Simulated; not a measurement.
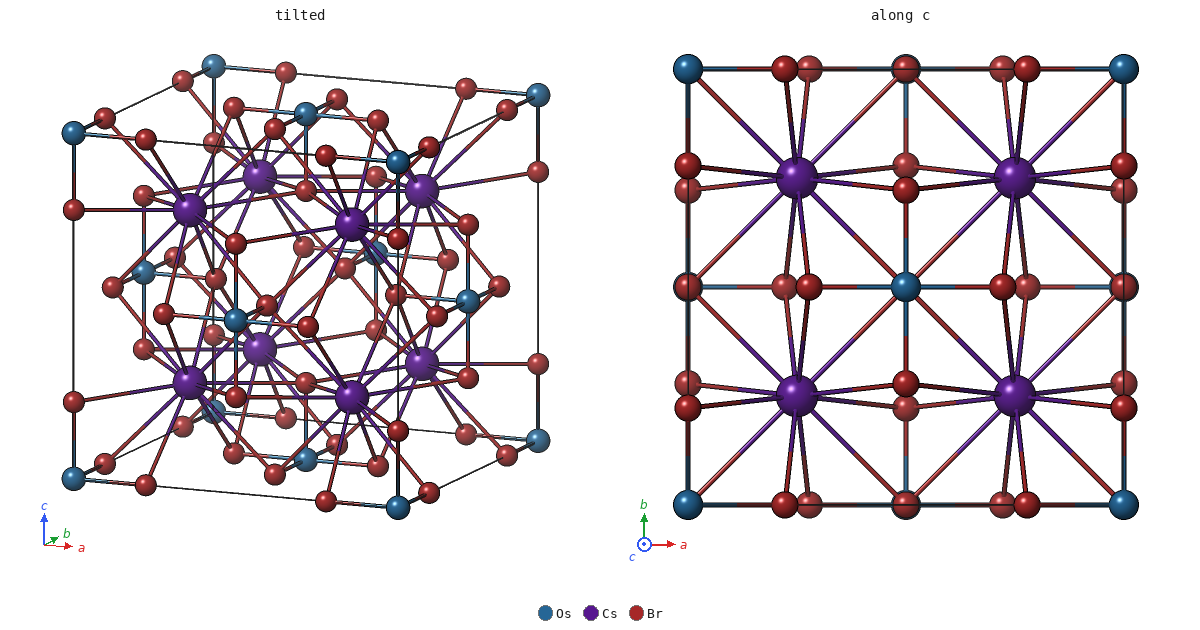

An orthographic ball-and-stick view of the structure, slightly off an axis and along the c axis. The frame is the conventional unit cell; atoms at its boundary are shown with their periodic copies. Cell: a = 11.26 Å, b = 11.26 Å, c = 11.26 Å, α = 90.00°, β = 90.00°, γ = 90.00°.

What is drawn is a generated cell, made by putting these elements into a known structure type (the compound may or may not exist in this form); it hasn't been relaxed. It went into a calculation with the program.

Q: State composition, symmetry and coordination.

A: This is Cs₂OsBr₆. The symmetry is that of Fm-3m (No. 225), on a face-centred cubic lattice. Counting shared atoms by their share gives 8 Cs, 4 Os, 24 Br, or 36 atoms. The neighbours of Os are six Br in an octahedral arrangement at about 2.5 Å. About every Cs there are twelve Br at about 4.0 Å. Each Br is bonded to four Cs and one Os in a distorted square pyramidal arrangement (about 4.0 Å to Cs, 2.5 Å to Os). With all bonds counted the structure is a three-dimensional framework. Leaving out the bonds to Cs, what remains is separate OsBr6 groups.

Setup: unnamed code, DFT, PAW plane waves, LDA+U, spin-orbit; plane-wave cutoff 420 eV, k-points about 0.32 Å⁻¹ apart, Gaussian smearing of 0.04 eV, U_eff = 2.35 eV on Os d, no moments seeded, so the run stays non-magnetic, spinor wavefunctions.

Q: Classify it as metallic or gapped, with the value.

A: A semiconductor at this level, with a gap of 1.14 eV on the k-mesh.

Q: Predict the Bader charges.

A: Cs +0.85 e; Os +0.98 e; Br -0.45 e.

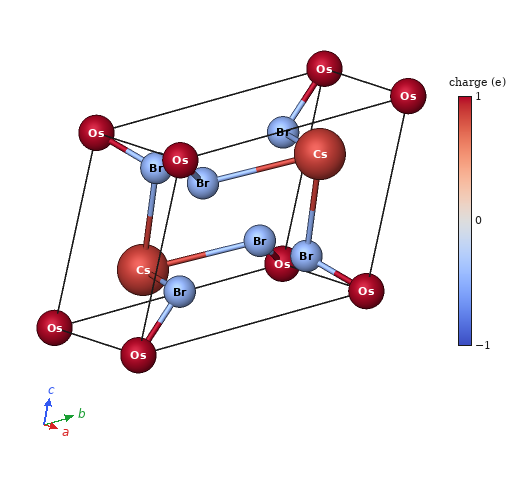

The atoms coloured by those charges. The run's cell of 9 atoms is drawn, so axes and origin can differ from the first picture.

Q: Can this geometry be taken as optimised?

A: No. The largest force is 0.25 eV/Å, on Br. The pressure is -2.5 GPa, so the cell would contract.

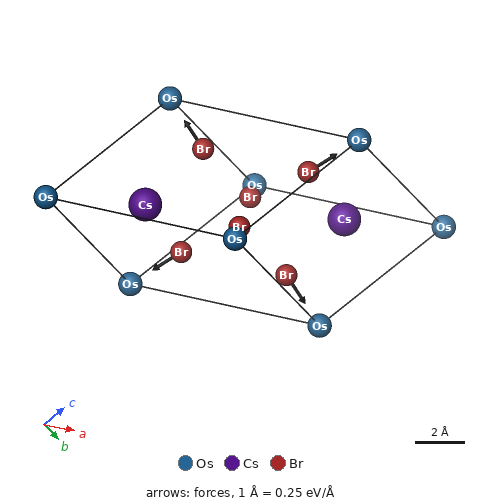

The forces as arrows. The run's cell of 9 atoms is drawn, so axes and origin can differ from the first picture.

The run behind this (9 atoms in its input) took 3.5 min on 4 threads (processor not recorded). The program was a development build.
